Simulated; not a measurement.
**Run report: HfN, geometry relaxation (part 1 of 2)**

The run: geometry relaxation of HfN (Pm-3m, 2 atoms in the cell). Method and program: DFT, PBE, PAW with the program's default frozen-core files, scalar-relativistic, no spin polarisation.

The structure was built on a prototype by a generator; it need not be a known phase. Its volume is 0.60 times that of the source entry. It belongs to a series of runs on one base structure; here: CsCl relaxed under pressure, PAW files.

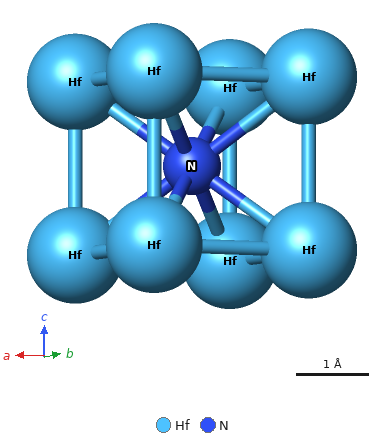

Fig. 1: The starting structure (ball-and-stick view of the cell of the calculation, seen at an oblique angle). Near neighbours in the crystal (not all of them lie inside the picture): Hf has 6 Hf at 2.42 Å and 8 N at 2.10 Å; N has 8 Hf at 2.10 Å.

### Input
```yaml
crystal:
  lattice:
    - [2.4202720331, 0.0, 0.0]
    - [0.0, 2.4202720331, 0.0]
    - [0.0, 0.0, 2.4202720331]
  atoms:
    - { symbol: Hf, position: [0.0, 0.0, 0.0] }
    - { symbol: "N", position: [0.5, 0.5, 0.5] }
kpoints:
  mp_grid: { grid: [15, 15, 15] }
scf:
  occupations: { method: fermi_dirac, width: 0.05 }
hamiltonian:
  xc: pbe
  pseudopotentials: { kind: paw }
output:
  forces: true
  stress: true
  eigenvalues: true
  write_density: true
  write_potential: true
  elf: true
  volumetric_format: npy
relax:
  f_tol: 0.005
  max_steps: 40
  cell: { p_target: 340.0, stress_tol: 0.17 }
```

Run on 1 thread of Intel Xeon @ 2.90GHz (Ice Lake), 64 GiB of memory available, shared host.

Launched with:
```bash
dft run input.yaml --threads 1 --pin off --max-ram 3584MiB --backend cpu --events-out ev --progress --plain --runs-dir out
```

### The program's output
```
Engine: dft, x86_64-unknown-linux-gnu
Pseudopotentials: kind: paw
Pseudopotential: Hf, paw, valence charge 26, recommended cutoff 420 eV (normal), Hf.paw
Pseudopotential: N, paw, valence charge 5, recommended cutoff 420 eV (normal), N.paw
Functional definition: PBE
  parameter kappa = 0.804
  parameter beta = 0.06672455060314922
  exchange = pbe_x(kappa = kappa, mu = beta*pi^2/3)
  correlation = pbe_c(beta = beta)
Crystal: 2 atoms, lattice volume = 14.177 Å³
Basis set: ecut = 420 eV, 257 PW (Γ), exchange–correlation on 36×36×36 points (8 copies of the dense FFT grid, shifted against one another)
Bands: 20, of which v1, the nominal top of the filled ones, is band 16 counted from 1 (15 counted from 0)
Symmetry: 48 space group operations
Space group: Pm-3m (ITA 221), of the structure as read, at distance tolerance 2.4e-5 Å
k-points: 120 of 3375
Non-local potential: Hf, projectors of the file, l = 0: 3, l = 1: 2, l = 2: 2, l = 3: 3
Non-local potential: N, projectors of the file, l = 0: 2, l = 1: 2, l = 2: 1
PAW form: soft (Blöchl's): semilocal exchange-correlation on the pseudo side does not see the compensation charge
PAW one-centre angular grid: Hf, 590 points (default); XC on 64 Gauss nodes
PAW one-centre angular grid: N, 110 points (default); XC on 64 Gauss nodes
Initial density: superposition of atomic densities (neutral atoms: chi_scale 0, normalization atom), corrected by the library's trained network
Initial wavefunctions: pseudopotential atomic-orbital guess
Functional: x = pbe(κ = 0.804, μ = 0.2195149727645171), c = pbe(β = 0.06672455060314922)
SCF iter   1: F=—  HF=-16101.650709 eV  |F-HF|=—  |Δ(HF+E_count)|=         —  Δρ=2.52e-2  dr2=7.46e-2  ethr=1.77e-3  ⟨swp⟩=5.9  Hψ=11568  notcnv=0
preconditioner: auto → none  [metal: Δε(μ)=0.069 eV  Ē_g=21.721 eV  σ=0.050 eV  W_gap=0.33  n_scr=6 (ndim 8)  ℏωp=53.1 eV  f_vac=0.000  D(μ)=0.71/eV (n_scr^D=6)  sad-step TF]
SCF iter   2: F=—  HF=-16101.646240 eV  |F-HF|=—  |Δ(HF+E_count)|=   4.47e-3  Δρ=1.73e-2  dr2=3.97e-2  ethr=2.41e-4  ⟨swp⟩=2.1  Hψ=3773  notcnv=0  defer=21
SCF iter   3: F=—  HF=-16101.643941 eV  |F-HF|=—  |Δ(HF+E_count)|=   2.30e-3  Δρ=2.05e-3  dr2=2.52e-4  ethr=1.28e-4  ⟨swp⟩=2.6  Hψ=4374  notcnv=0  defer=21
SCF iter   4: F=—  HF=-16101.644128 eV  |F-HF|=—  |Δ(HF+E_count)|=   1.87e-4  Δρ=1.22e-3  dr2=1.65e-4  ethr=8.11e-7  ⟨swp⟩=3.6  Hψ=6518  notcnv=0  defer=32
SCF iter   5: F=—  HF=-16101.644100 eV  |F-HF|=—  |Δ(HF+E_count)|=   2.80e-5  Δρ=4.94e-4  dr2=2.71e-5  ethr=5.31e-7  ⟨swp⟩=2.0  Hψ=4160  notcnv=0  defer=32
SCF iter   6: F=—  HF=-16101.644080 eV  |F-HF|=—  |Δ(HF+E_count)|=   2.03e-5  Δρ=1.50e-4  dr2=2.73e-6  ethr=8.75e-8  ⟨swp⟩=2.4  Hψ=4403  notcnv=0  defer=32
SCF iter   7: F=-16101.644093 eV  HF=-16101.644093 eV  |F-HF|=8.65e-8  |Δ(HF+E_count)|=   1.37e-5  Δρ=1.84e-5  dr2=3.98e-8  ethr=3.23e-10  ⟨swp⟩=12.2  Hψ=24935  notcnv=0
SCF 1 converged in 7 iterations: F = -16101.644093 eV  dr2 = 3.98e-8
  Residual-converged pass: ⟨swp⟩=1.1  Hψ=2890  notcnv=0  max |occ|·‖R‖ = 7.1e-9 eV (tolerance 1.0e-8 eV)  dr2=3.98e-8  dr2_onsite=6.62e-8  max |Δocc| = 8.7e-11
  greatest PAW one-centre occupation: 0.999 electrons in one spin orbital (limit 2), on the Hf atom at site 0 (counted from 0), in its partial waves of l = 3
relax step   1: F+E_penalty+E_count = -16101.64409334 eV  Δ(F+E_penalty+E_count) = +0.000e0 eV  max|allowed force component| = 3.123e-30 eV/Å  Δτ_max = 0.0000 Å  P = +291.575 GPa  Ω = 14.177 Å³  (7 SCF iters, dr2 threshold 1.00e-7 eV, accepted)
Crystal: 2 atoms, lattice volume = 13.377 Å³
Basis set: ecut = 420 eV, 251 PW (Γ), exchange–correlation on 36×36×36 points (8 copies of the dense FFT grid, shifted against one another)
Initial density: handed on by an earlier stage of this run
Initial wavefunctions: those handed on with the density
iter 1 solved again at ethr=1.15e-4 eV; its pass at ethr=3.10e-3 eV (dr2=3.55e-2 eV) is discarded
SCF iter   1: F=—  HF=-16100.010942 eV  |F-HF|=—  |Δ(HF+E_count)|=         —  Δρ=1.78e-2  dr2=3.54e-2  ethr=1.15e-4  ⟨swp⟩=1.4  Hψ=14582  notcnv=0
preconditioner: auto → none  [metal: Δε(μ)=0.027 eV  Ē_g=22.186 eV  σ=0.050 eV  W_gap=0.13  n_scr=6 (ndim 8)  ℏωp=54.7 eV  f_vac=0.000  D(μ)=0.75/eV (n_scr^D=6)]
SCF iter   2: F=—  HF=-16100.002637 eV  |F-HF|=—  |Δ(HF+E_count)|=   8.31e-3  Δρ=6.11e-3  dr2=4.52e-3  ethr=1.14e-4  ⟨swp⟩=2.1  Hψ=3833  notcnv=0
SCF iter   3: F=—  HF=-16100.002163 eV  |F-HF|=—  |Δ(HF+E_count)|=   4.74e-4  Δρ=9.83e-4  dr2=5.46e-5  ethr=1.46e-5  ⟨swp⟩=2.5  Hψ=5056  notcnv=0  defer=20
SCF iter   4: F=—  HF=-16100.002279 eV  |F-HF|=—  |Δ(HF+E_count)|=   1.16e-4  Δρ=8.04e-4  dr2=4.65e-5  ethr=1.76e-7  ⟨swp⟩=3.6  Hψ=5626  notcnv=0  defer=20
SCF iter   5: F=—  HF=-16100.002205 eV  |F-HF|=—  |Δ(HF+E_count)|=   7.40e-5  Δρ=9.15e-5  dr2=4.71e-7  ethr=1.50e-7  ⟨swp⟩=2.5  Hψ=4450  notcnv=0  defer=20
SCF iter   6: F=-16100.002207 eV  HF=-16100.002207 eV  |F-HF|=9.77e-9  |Δ(HF+E_count)|=   1.23e-6  Δρ=7.04e-6  dr2=1.38e-9  ethr=6.45e-10  ⟨swp⟩=15.1  Hψ=26721  notcnv=0
SCF 2 converged in 6 iterations: F = -16100.002207 eV  dr2 = 1.38e-9
  Residual-converged pass: ⟨swp⟩=1.1  Hψ=2894  notcnv=0  max |occ|·‖R‖ = 7.1e-9 eV (tolerance 1.0e-8 eV)  dr2=1.38e-9  dr2_onsite=1.35e-8  max |Δocc| = 9.5e-11
relax step   2: F+E_penalty+E_count = -16100.00220671 eV  Δ(F+E_penalty+E_count) = +1.642e0 eV  max|allowed force component| = 2.153e-30 eV/Å  Δτ_max = 0.0000 Å  P = +371.291 GPa  Ω = 13.377 Å³  energy of the carried Pulay correction = +6.127e-3 eV  (6 SCF iters, dr2 threshold 2.00e-7 eV, accepted)
Crystal: 2 atoms, lattice volume = 13.680 Å³
iter 1 solved again at ethr=2.06e-5 eV; its pass at ethr=3.10e-3 eV (dr2=6.38e-3 eV) is discarded
SCF iter   1: F=—  HF=-16100.672759 eV  |F-HF|=—  |Δ(HF+E_count)|=         —  Δρ=7.25e-3  dr2=6.20e-3  ethr=2.06e-5  ⟨swp⟩=1.9  Hψ=12417  notcnv=0
preconditioner: auto → none  [metal: Δε(μ)=0.013 eV  Ē_g=22.084 eV  σ=0.050 eV  W_gap=0.06  n_scr=6 (ndim 8)  ℏωp=54.1 eV  f_vac=0.000  D(μ)=0.86/eV (n_scr^D=6)]
SCF iter   2: F=—  HF=-16100.671398 eV  |F-HF|=—  |Δ(HF+E_count)|=   1.36e-3  Δρ=2.64e-3  dr2=8.93e-4  ethr=2.00e-5  ⟨swp⟩=2.1  Hψ=3602  notcnv=0
SCF iter   3: F=—  HF=-16100.671273 eV  |F-HF|=—  |Δ(HF+E_count)|=   1.24e-4  Δρ=5.11e-4  dr2=1.51e-5  ethr=2.88e-6  ⟨swp⟩=2.1  Hψ=4301  notcnv=0
SCF iter   4: F=—  HF=-16100.671283 eV  |F-HF|=—  |Δ(HF+E_count)|=   9.65e-6  Δρ=1.40e-4  dr2=1.56e-6  ethr=4.88e-8  ⟨swp⟩=3.0  Hψ=4978  notcnv=0
iter 5 did not close the SCF: its close was put off for the readings that it lacked (scf_convergence_deferred on its scf_iter line)
SCF iter   5: F=-16100.671282 eV  HF=-16100.671282 eV  |F-HF|=3.64e-8  |Δ(HF+E_count)|=   8.94e-7  Δρ=2.54e-5  dr2=7.47e-8  ethr=5.02e-9  ⟨swp⟩=3.9  Hψ=5040  notcnv=0
SCF iter   6: F=-16100.671283 eV  HF=-16100.671283 eV  |F-HF|=1.86e-10  |Δ(HF+E_count)|=   4.87e-7  Δρ=2.98e-6  dr2=2.95e-10  ethr=2.41e-10  ⟨swp⟩=10.2  Hψ=22468  notcnv=0
SCF 3 converged in 6 iterations: F = -16100.671283 eV  dr2 = 2.95e-10
relax step   3: F+E_penalty+E_count = -16100.67128261 eV  Δ(F+E_penalty+E_count) = -6.691e-1 eV  max|allowed force component| = 1.183e-30 eV/Å  Δτ_max = 0.0000 Å  P = +338.855 GPa  Ω = 13.680 Å³  energy of the carried Pulay correction = +3.765e-3 eV  (6 SCF iters, dr2 threshold 2.00e-7 eV, accepted)
Crystal: 2 atoms, lattice volume = 13.669 Å³
iter 1 solved again at ethr=2.54e-8 eV; its pass at ethr=3.10e-3 eV (dr2=7.87e-6 eV) is discarded
SCF iter   1: F=—  HF=-16100.647659 eV  |F-HF|=—  |Δ(HF+E_count)|=         —  Δρ=2.56e-4  dr2=7.65e-6  ethr=2.54e-8  ⟨swp⟩=2.1  Hψ=12363  notcnv=0
preconditioner: auto → none  [metal: Δε(μ)=0.008 eV  Ē_g=22.059 eV  σ=0.050 eV  W_gap=0.04  n_scr=6 (ndim 8)  ℏωp=54.1 eV  f_vac=0.000  D(μ)=0.80/eV (n_scr^D=6)]
SCF iter   2: F=—  HF=-16100.647653 eV  |F-HF|=—  |Δ(HF+E_count)|=   5.41e-6  Δρ=8.85e-5  dr2=9.88e-7  ethr=2.47e-8  ⟨swp⟩=2.0  Hψ=3316  notcnv=0
iter 3 did not close the SCF: its close was put off for the readings that it lacked (scf_convergence_deferred on its scf_iter line)
SCF iter   3: F=-16100.647653 eV  HF=-16100.647653 eV  |F-HF|=1.88e-9  |Δ(HF+E_count)|=   1.24e-7  Δρ=1.53e-5  dr2=1.32e-8  ethr=3.19e-9  ⟨swp⟩=2.2  Hψ=4299  notcnv=0
iter 4 did not close the SCF: its close was put off for the readings that it lacked (scf_convergence_deferred on its scf_iter line)
SCF iter   4: F=-16100.647653 eV  HF=-16100.647653 eV  |F-HF|=3.34e-8  |Δ(HF+E_count)|=   3.11e-8  Δρ=6.85e-6  dr2=5.11e-9  ethr=4.26e-11  ⟨swp⟩=3.1  Hψ=5075  notcnv=0
iter 5 did not close the SCF: its close was put off for the readings that it lacked (scf_convergence_deferred on its scf_iter line)
SCF iter   5: F=-16100.647653 eV  HF=-16100.647653 eV  |F-HF|=1.09e-11  |Δ(HF+E_count)|=   1.11e-8  Δρ=8.18e-7  dr2=5.87e-11  ethr=1.65e-11  ⟨swp⟩=3.2  Hψ=4918  notcnv=0
SCF iter   6: F=-16100.647653 eV  HF=-16100.647653 eV  |F-HF|=1.09e-11  |Δ(HF+E_count)|=  1.46e-10  Δρ=1.17e-7  dr2=5.33e-13  ethr=1.00e-12  ⟨swp⟩=7.0  Hψ=17179  notcnv=0
SCF 4 converged in 6 iterations: F = -16100.647653 eV  dr2 = 5.33e-13
relax step   4: F+E_penalty+E_count = -16100.64765334 eV  Δ(F+E_penalty+E_count) = +2.363e-2 eV  max|allowed force component| = 4.470e-30 eV/Å  Δτ_max = 0.0000 Å  P = +340.000 GPa  Ω = 13.669 Å³  energy of the carried Pulay correction = +3.851e-3 eV  (6 SCF iters, dr2 threshold 2.00e-7 eV, accepted)
Basis set: ecut = 420 eV, 251 PW (Γ), exchange–correlation on 32×32×32 points (8 copies of the dense FFT grid, shifted against one another)
Initial wavefunctions: pseudopotential atomic-orbital guess (no wavefunctions were taken with the density)
iter 1 solved again at ethr=9.18e-9 eV; its pass at ethr=3.10e-3 eV (dr2=2.85e-6 eV) is discarded
SCF iter   1: F=—  HF=-16100.644495 eV  |F-HF|=—  |Δ(HF+E_count)|=         —  Δρ=2.77e-4  dr2=1.30e-6  ethr=9.18e-9  ⟨swp⟩=6.3  Hψ=24421  notcnv=0
preconditioner: auto → none  [metal: Δε(μ)=0.008 eV  Ē_g=22.061 eV  σ=0.050 eV  W_gap=0.04  n_scr=6 (ndim 8)  ℏωp=54.1 eV  f_vac=0.000  D(μ)=0.80/eV (n_scr^D=6)]
SCF iter   2: F=—  HF=-16100.644384 eV  |F-HF|=—  |Δ(HF+E_count)|=   1.12e-4  Δρ=1.46e-4  dr2=5.13e-7  ethr=4.20e-9  ⟨swp⟩=2.2  Hψ=4325  notcnv=0
SCF iter   3: F=—  HF=-16100.644384 eV  |F-HF|=—  |Δ(HF+E_count)|=   3.97e-7  Δρ=6.40e-5  dr2=6.64e-8  ethr=1.65e-9  ⟨swp⟩=2.1  Hψ=4235  notcnv=0
SCF iter   4: F=—  HF=-16100.644384 eV  |F-HF|=—  |Δ(HF+E_count)|=   1.32e-7  Δρ=7.09e-6  dr2=1.77e-9  ethr=2.14e-10  ⟨swp⟩=2.4  Hψ=4070  notcnv=0
iter 5 did not close the SCF: its close was put off for the readings that it lacked (scf_convergence_deferred on its scf_iter line)
SCF iter   5: F=-16100.644384 eV  HF=-16100.644384 eV  |F-HF|=2.18e-11  |Δ(HF+E_count)|=   2.19e-9  Δρ=4.14e-7  dr2=7.28e-12  ethr=5.70e-12  ⟨swp⟩=2.7  Hψ=4460  notcnv=0
SCF iter   6: F=-16100.644384 eV  HF=-16100.644384 eV  |F-HF|=1.82e-12  |Δ(HF+E_count)|=  1.64e-11  Δρ=7.70e-8  dr2=2.50e-13  ethr=1.00e-12  ⟨swp⟩=7.5  Hψ=15950  notcnv=0
SCF 5 converged in 6 iterations: F = -16100.644384 eV  dr2 = 2.50e-13
relax step   5: F+E_penalty+E_count = -16100.64438434 eV  Δ(F+E_penalty+E_count) = +3.269e-3 eV  max|allowed force component| = 5.522e-30 eV/Å  Δτ_max = 0.0000 Å  P = +339.630 GPa  Ω = 13.669 Å³  stress off target by 3.70e-1 GPa  SCF on the basis re-selected at this cell (its energy is not comparable with the rows above)  (6 SCF iters)
basis re-selected at this cell: Δ(F+E_penalty+E_count) = +3.269e-3 eV, ΔP = -0.370 GPa vs the last step (what re-selecting the basis moved, of the pressure what is left beyond the Pulay correction that the steps carried, after the strain that the cell walked since its last selection, with what the two solves' SCF thresholds leave and, on support functions, any second-order correction that the steps lacked; it is no measure of the basis error at this ecutwfc). The dense FFT grid was sized anew with the basis: this SCF ran on 16×16×16 points, the steps before it on 18×18×18, so part of this shift can come from that change (see relax.cell in the input reference). This SCF's stress stands 3.70e-1 GPa from its target on what of the cell is left free (relax.cell.stress_tol is 1.70e-1 GPa) and its largest allowed force component is 5.52e-30 eV/Å (relax.f_tol is 5.00e-3 eV/Å): not within both, so this SCF does not close the relaxation
Crystal: 2 atoms, lattice volume = 13.665 Å³
iter 1 solved again at ethr=2.86e-9 eV; its pass at ethr=3.10e-3 eV (dr2=8.86e-7 eV) is discarded
SCF iter   1: F=—  HF=-16100.636854 eV  |F-HF|=—  |Δ(HF+E_count)|=         —  Δρ=8.60e-5  dr2=8.54e-7  ethr=2.86e-9  ⟨swp⟩=2.3  Hψ=12230  notcnv=0
preconditioner: auto → none  [metal: Δε(μ)=0.008 eV  Ē_g=22.062 eV  σ=0.050 eV  W_gap=0.04  n_scr=6 (ndim 8)  ℏωp=54.1 eV  f_vac=0.000  D(μ)=0.80/eV (n_scr^D=6)]
SCF iter   2: F=—  HF=-16100.636745 eV  |F-HF|=—  |Δ(HF+E_count)|=   1.10e-4  Δρ=2.77e-5  dr2=9.82e-8  ethr=6.45e-10  ⟨swp⟩=9.8  Hψ=21341  notcnv=0
iter 3 did not close the SCF: its close was put off for the readings that it lacked (scf_convergence_deferred on its scf_iter line)
SCF iter   3: F=-16100.636745 eV  HF=-16100.636745 eV  |F-HF|=7.64e-11  |Δ(HF+E_count)|=   1.32e-8  Δρ=6.19e-6  dr2=2.32e-9  ethr=3.17e-10  ⟨swp⟩=2.0  Hψ=4257  notcnv=0
iter 4 did not close the SCF: its close was put off for the readings that it lacked (scf_convergence_deferred on its scf_iter line)
SCF iter   4: F=-16100.636745 eV  HF=-16100.636745 eV  |F-HF|=3.17e-9  |Δ(HF+E_count)|=   1.93e-9  Δρ=2.26e-6  dr2=4.84e-10  ethr=7.47e-12  ⟨swp⟩=2.7  Hψ=4455  notcnv=0
iter 5 did not close the SCF: its close was put off for the readings that it lacked (scf_convergence_deferred on its scf_iter line)
SCF iter   5: F=-16100.636745 eV  HF=-16100.636745 eV  |F-HF|=2.73e-11  |Δ(HF+E_count)|=   1.12e-9  Δρ=4.68e-7  dr2=2.85e-11  ethr=1.56e-12  ⟨swp⟩=2.7  Hψ=4550  notcnv=0
SCF iter   6: F=-16100.636745 eV  HF=-16100.636745 eV  |F-HF|=3.64e-12  |Δ(HF+E_count)|=  1.82e-12  Δρ=5.19e-8  dr2=1.45e-13  ethr=1.00e-12  ⟨swp⟩=6.4  Hψ=14364  notcnv=0
SCF 6 converged in 6 iterations: F = -16100.636745 eV  dr2 = 1.45e-13
relax step   6: F+E_penalty+E_count = -16100.63674467 eV  Δ(F+E_penalty+E_count) = +7.640e-3 eV  max|allowed force component| = 6.705e-30 eV/Å  Δτ_max = 0.0000 Å  P = +340.000 GPa  Ω = 13.665 Å³  energy of the carried Pulay correction = +2.657e-5 eV  (6 SCF iters, dr2 threshold 2.00e-7 eV, accepted)
iter 1 solved again at ethr=6.15e-9 eV; its pass at ethr=3.10e-3 eV (dr2=1.91e-6 eV) is discarded
SCF iter   1: F=—  HF=-16100.636855 eV  |F-HF|=—  |Δ(HF+E_count)|=         —  Δρ=5.32e-6  dr2=1.39e-9  ethr=6.15e-9  ⟨swp⟩=6.5  Hψ=24793  notcnv=0
SCF iter   2: F=—  HF=-16100.636745 eV  |F-HF|=—  |Δ(HF+E_count)|=   1.10e-4  Δρ=2.93e-6  dr2=4.87e-10  ethr=4.48e-12  ⟨swp⟩=4.3  Hψ=7282  notcnv=0
iter 3 did not close the SCF: its close was put off for the readings that it lacked (scf_convergence_deferred on its scf_iter line)
SCF iter   3: F=-16100.636745 eV  HF=-16100.636745 eV  |F-HF|=2.36e-11  |Δ(HF+E_count)|=  1.64e-11  Δρ=1.86e-6  dr2=1.83e-10  ethr=1.57e-12  ⟨swp⟩=1.6  Hψ=3075  notcnv=0
iter 4 did not close the SCF: its close was put off for the readings that it lacked (scf_convergence_deferred on its scf_iter line)
SCF iter   4: F=-16100.636745 eV  HF=-16100.636745 eV  |F-HF|=3.64e-12  |Δ(HF+E_count)|=  1.27e-11  Δρ=1.36e-6  dr2=9.48e-11  ethr=1.00e-12  ⟨swp⟩=1.1  Hψ=2424  notcnv=0
iter 5 did not close the SCF: its close was put off for the readings that it lacked (scf_convergence_deferred on its scf_iter line)
SCF iter   5: F=-16100.636745 eV  HF=-16100.636745 eV  |F-HF|=5.46e-12  |Δ(HF+E_count)|=  1.46e-11  Δρ=7.13e-7  dr2=2.41e-11  ethr=1.00e-12  ⟨swp⟩=1.1  Hψ=2418  notcnv=0
iter 6 did not close the SCF: its close was put off for the readings that it lacked (scf_convergence_deferred on its scf_iter line)
SCF iter   6: F=-16100.636745 eV  HF=-16100.636745 eV  |F-HF|=3.64e-12  |Δ(HF+E_count)|=  5.46e-12  Δρ=3.82e-7  dr2=6.75e-12  ethr=1.00e-12  ⟨swp⟩=1.1  Hψ=2424  notcnv=0
SCF iter   7: F=-16100.636745 eV  HF=-16100.636745 eV  |F-HF|=3.64e-12  |Δ(HF+E_count)|=  1.09e-11  Δρ=2.48e-7  dr2=2.94e-12  ethr=1.00e-12  ⟨swp⟩=6.3  Hψ=13667  notcnv=0
SCF 7 converged in 7 iterations: F = -16100.636745 eV  dr2 = 2.94e-12
relax step   7: F+E_penalty+E_count = -16100.63674467 eV  Δ(F+E_penalty+E_count) = +0.000e0 eV  max|allowed force component| = 2.630e-30 eV/Å  Δτ_max = 0.0000 Å  P = +339.998 GPa  Ω = 13.665 Å³  stress off target by 2.12e-3 GPa  SCF on the basis re-selected at this cell (its energy is not comparable with the rows above)  (7 SCF iters)
```

The run behind this (2 atoms in its input) took 17 s of wall time on one thread of Intel Xeon Platinum 8375C (Ice Lake). The machine was shared with other jobs. The program was a development build.
